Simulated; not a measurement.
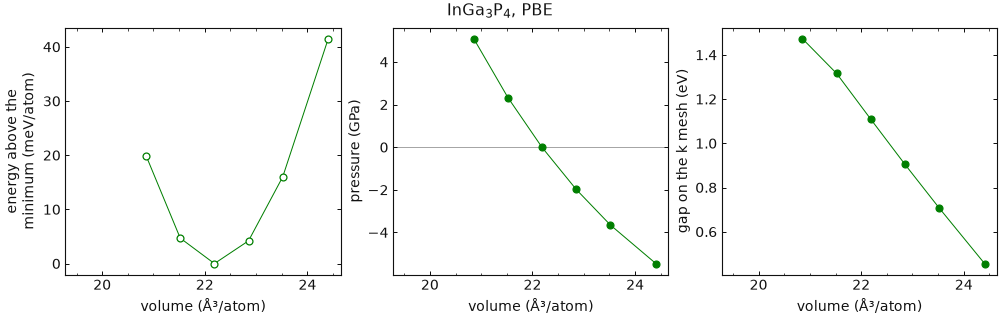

The figure shows the energy above the minimum, pressure and gap on the k mesh against volume for InGa₃P₄, space group P-4m2 (No. 115) (cell built by us, not taken from a database).

The given structure:
```yaml
crystal:
  lattice:
    - [3.96537, 0.00000, 0.00000]
    - [0.00000, 3.96537, 0.00000]
    - [0.00000, 0.00000, 11.28802]
  atoms:
    - { symbol: In, position: [0.50000, 0.50000, 0.00000] }
    - { symbol: Ga, position: [0.00000, 0.00000, 0.74024] }
    - { symbol: Ga, position: [0.00000, 0.00000, 0.25976] }
    - { symbol: Ga, position: [0.50000, 0.50000, 0.50000] }
    - { symbol: P, position: [0.50000, 0.00000, 0.85914] }
    - { symbol: P, position: [0.00000, 0.50000, 0.14086] }
    - { symbol: P, position: [0.50000, 0.00000, 0.37995] }
    - { symbol: P, position: [0.00000, 0.50000, 0.62005] }
```

Computed with an electronic-structure code: third-order Birch-Murnaghan fit to density functional energies at scaled volumes of the given relaxed cell, shape and atoms relaxed at each volume (as far as symmetry leaves them free); energies count from the fitted minimum; plane waves with PAW datasets, Γ-centred k mesh. Level: PBE, no spin polarisation.

- wave cutoff: 420 eV
- k mesh: 8×8×4
- occupations: Gaussian
- smearing width: 0.02 eV

The points at volume 19.524 Å³/atom and 20.190 Å³/atom are left out of the plot. What values does the calculation give there?

```json
{"volume (Å³/atom)": "19.524", "energy above the minimum (meV/atom)": "90.1", "pressure (GPa)": "12.20", "gap on the k mesh (eV)": "1.355"}
{"volume (Å³/atom)": "20.190", "energy above the minimum (meV/atom)": "47.6", "pressure (GPa)": "8.35", "gap on the k mesh (eV)": "1.428"}
```

Keep in mind: a crossing between the sampled k points may be missed.

Wall-clock times with 8 atoms in the input, where recorded: PBE cell relaxation, 21 s; PBE fixed-volume relaxation (7 runs), 22 to 29 s each. They ran on 4 threads of Arm Neoverse V2. Launch command: `dft run input.yaml --threads 4 --pin off --max-ram 8192MiB --backend cpu --events-out ev --progress --plain --runs-dir out`. This isn't a like-for-like benchmark. The hosts were shared, and the program was a development build.
